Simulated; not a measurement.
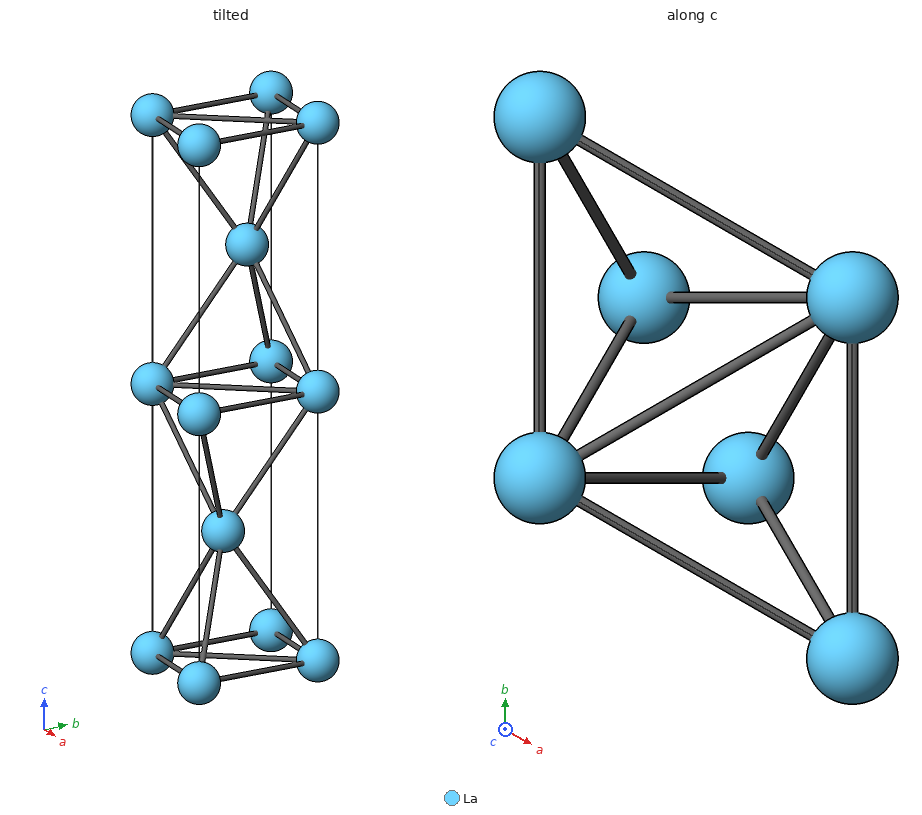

Shown here is a ball-and-stick view of the crystal, taken slightly off an axis and along the c axis. The conventional unit cell is drawn as a box.

- The element is lanthanum.
- The atoms follow space group P6_3/mmc (No. 194); the Bravais lattice is primitive hexagonal.
- This arrangement goes by the name double hexagonal close-packed (α-La type).
- The cell holds four atoms.
- La bonds to twelve La.
- The bonds build a three-dimensional framework.

The model was built from a structure as deposited in the Crystallography Open Database. Earlier steps of the study may have refined or changed the cell and positions. The program was used for an electronic-structure calculation on it.
